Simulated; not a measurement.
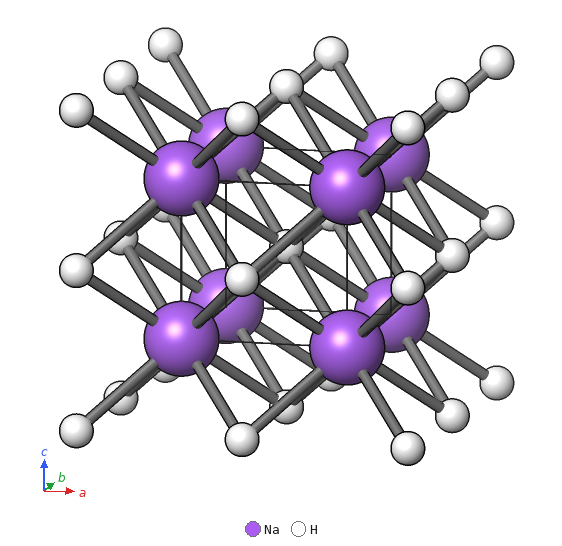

View slightly off an axis, drawn as a ball-and-stick model. Lines trace the edges of the conventional unit cell. Bonded neighbours in the next cells are drawn too, in fainter colours.

NaH, space group P4/mmm (No. 123), a = 2.932 Å, b = 2.932 Å, c = 2.793 Å, α = 90.00°, β = 90.00°, γ = 90.00°. Its origin is a structure type filled with these elements by a generator (whether the compound takes this form wasn't checked). The cell was then strained or its atoms displaced on purpose. It went into a calculation with the program.

This one geometry was computed with an electronic-structure code (DFT, plane waves, PAW) at three levels of theory: PBE, r2SCAN and HSE06. It was relaxed with r2SCAN and then strained.

**How does the band gap change with the level of theory?**

PBE: a gap of 0.86 eV, indirect; r2SCAN: a gap of 1.42 eV, indirect; HSE06: a gap of 1.72 eV, indirect.

**Collect the results in a table.**

| level | cutoff (eV) | k-mesh of the run's cell | gap (eV) | pressure (GPa) |
| --- | --- | --- | --- | --- |
| PBE | 420 | 8×8×8 | 0.86 | 2.3 |
| r2SCAN | 500 | 8×8×8 | 1.42 | 1.4 |
| HSE06 | 420 | 6×6×6 | 1.72 | 1.7 |

Gaps are taken on the k-mesh, the band path or extra points of each run.

Wall-clock times with 2 atoms in the input: PBE single point, 1.9 s; r2SCAN single point, 4.4 s; HSE06 single point, 41 s. They ran on 4 threads (processor not recorded). Launch command: `dft run input.yaml --threads 4 --pin off --max-ram 3686MiB --backend cpu --events-out ev --progress --plain --runs-dir out`. The times give a sense of scale, and aren't a controlled comparison. The program was a development build.
